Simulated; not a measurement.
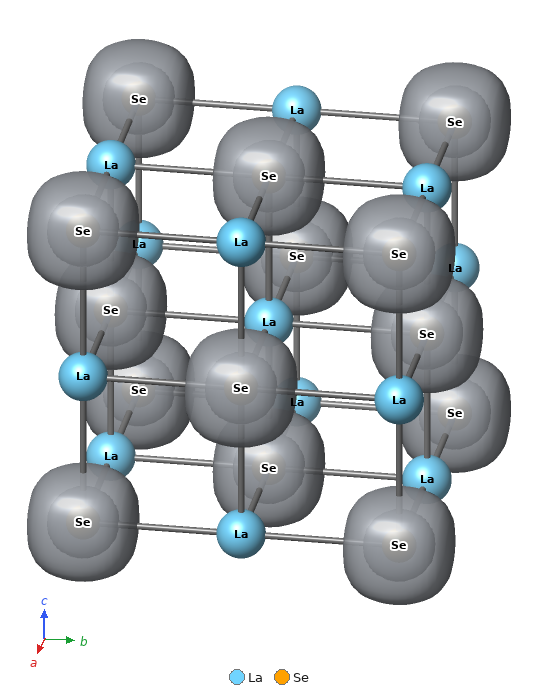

Figure. LaSe. Isosurface of the ELF at 0.75 (grey), seen at an oblique angle. Only the valence region is drawn (cores and ρ < 0.01 e/Å³ removed). Sticks mark near contacts.

Space group Fm-3m; a generated structure, not necessarily the stable one; built by placing these elements on a known structure type; computed without spin polarisation.

Method: DFT PBE, scalar-relativistic, plane waves, PAW.

Core electrons are frozen (PAW), and the valence fields are smoothed inside the atomic spheres.

**Describe the localisation domains.**

The ELF exceeds this value in four regions wrapped around Se (the valence shell of each), counted in one cell of 8 atoms. Regions shared between cells count once.

Values along the shortest contacts:
La–Se (3.05 Å): the ELF is about 0.20 at the midpoint; no shared electron pair shows on this line.

Cost: the PBE cell relaxation behind this (2 atoms in its input) took 1.9 s (wall time) on 4 threads of AMD EPYC 9R45 (Zen 5), with a peak memory of 0.49 GiB. The host was shared with other jobs. The program was a development build.
